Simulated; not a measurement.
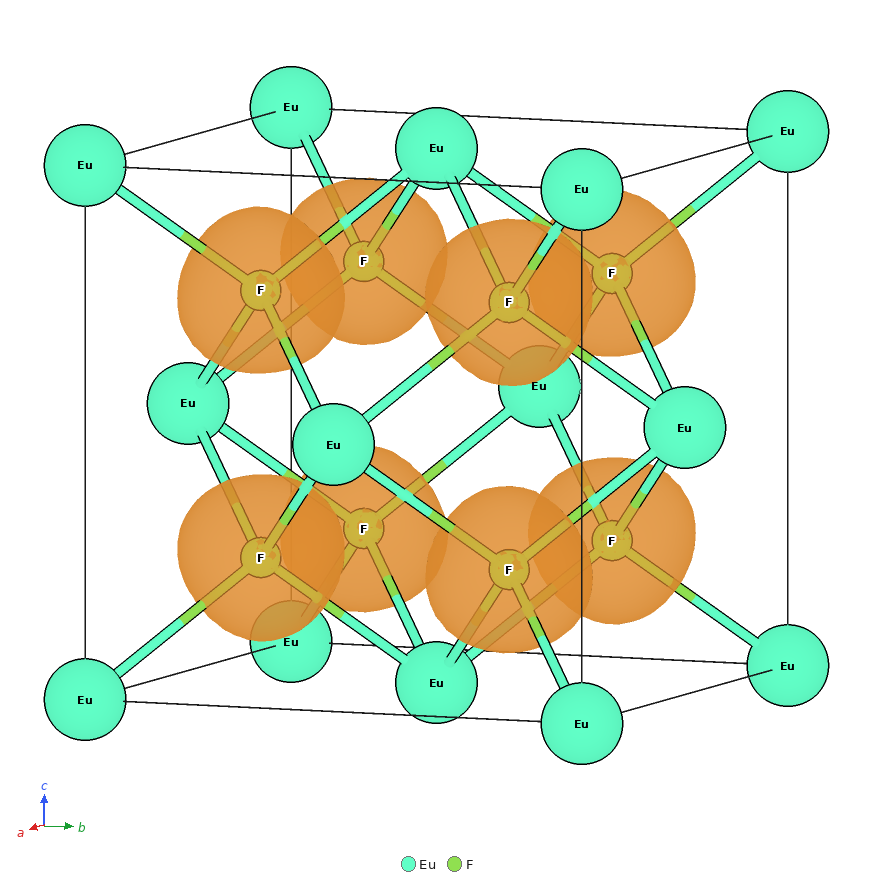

The picture shows: EuF2. Isosurface of the electron localisation function at 0.6 (orange), seen slightly off an axis. Only the valence region is drawn (cores and ρ < 0.01 e/Å³ removed). Sticks mark near contacts.

Space group Fm-3m; a generated structure, not necessarily the stable one; built by placing these elements on a known structure type; Hubbard U of 6 eV on Eu f only; spin-polarised.

Computed with DFT PBE+U, scalar-relativistic, plane waves, PAW.

In a PAW calculation such maps are meaningful between the atoms, not at the nuclei.

### Where are the electrons localised?

The ELF exceeds this value in eight regions wrapped around F (the valence shell of each), counted in one cell of 12 atoms. Regions shared between cells count once. Profiles from the grid: Eu–F (2.56 Å): the ELF is about 0.10 at the midpoint; no shared electron pair shows on this line.

Run time: the PBE+U cell relaxation behind this (3 atoms in its input) needed 2.3 s on 8 threads of AMD EPYC 9R45 (Zen 5), with a peak memory of 0.47 GiB. The host was shared, and the program was a development build.
